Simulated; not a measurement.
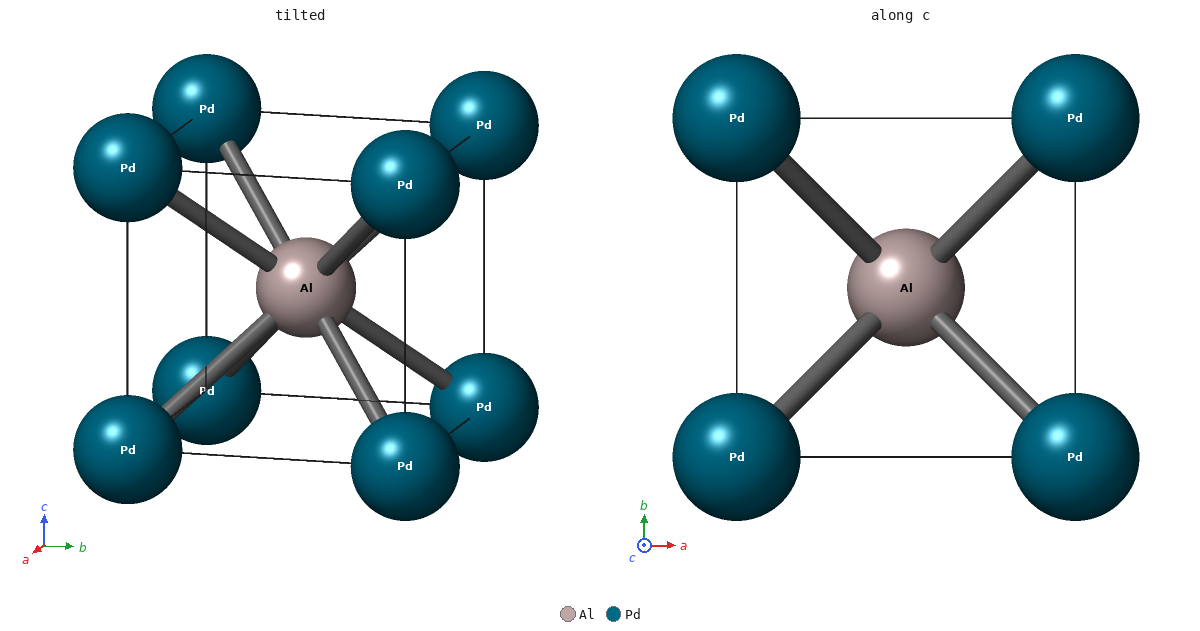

Ball-and-stick representation of a periodic structure, projected slightly off an axis and along the c axis. The conventional unit cell is drawn as a box.

AlPd, caesium chloride (CsCl, B2) type, space group Pm-3m (No. 221), a = 3.076 Å, b = 3.076 Å, c = 3.076 Å, α = 90.00°, β = 90.00°, γ = 90.00°. The structure comes from a random cell made by a generator, so it need not be a real form of the compound. Earlier steps of the study may have refined or changed the cell and positions. It was run through an electronic-structure code as a DFT input.

This one geometry was computed with an electronic-structure code (DFT, plane waves, PAW) at three levels of theory: PBE, LDA and r2SCAN.

> Which level gives the highest pressure at this volume, and what does that say about its equilibrium volume?

Highest: PBE (0.0 GPa), which points to the largest equilibrium volume. Lowest, with the smallest volume: LDA (-9.4 GPa). Levels within 0.5 GPa of each other can't be told apart.

> How does the band gap change with the level of theory?

All levels give a metal.

> Collect the results in a table.

| level | cutoff (eV) | k-mesh of the run's cell | gap (eV) | pressure (GPa) |
| --- | --- | --- | --- | --- |
| PBE | 420 | 18×18×18 | metal | 0.0 |
| LDA | 420 | 18×18×18 | metal | -9.4 |
| r2SCAN | 500 | 18×18×18 | metal | -3.9 |

Gaps are taken on the k-mesh, the band path or extra points of each run.

Wall time of the runs with 2 atoms in the input: PBE single point, 17 s; LDA single point, 18 s; r2SCAN single point, 21 s. They ran on one thread of Intel Xeon 6975P-C (Granite Rapids). Launch command: `dft run input.yaml --threads 1 --pin off --max-ram 2560MiB --backend cpu --events-out ev --progress --plain --runs-dir out`. This isn't a like-for-like benchmark. The hosts were shared, and the program was a development build.
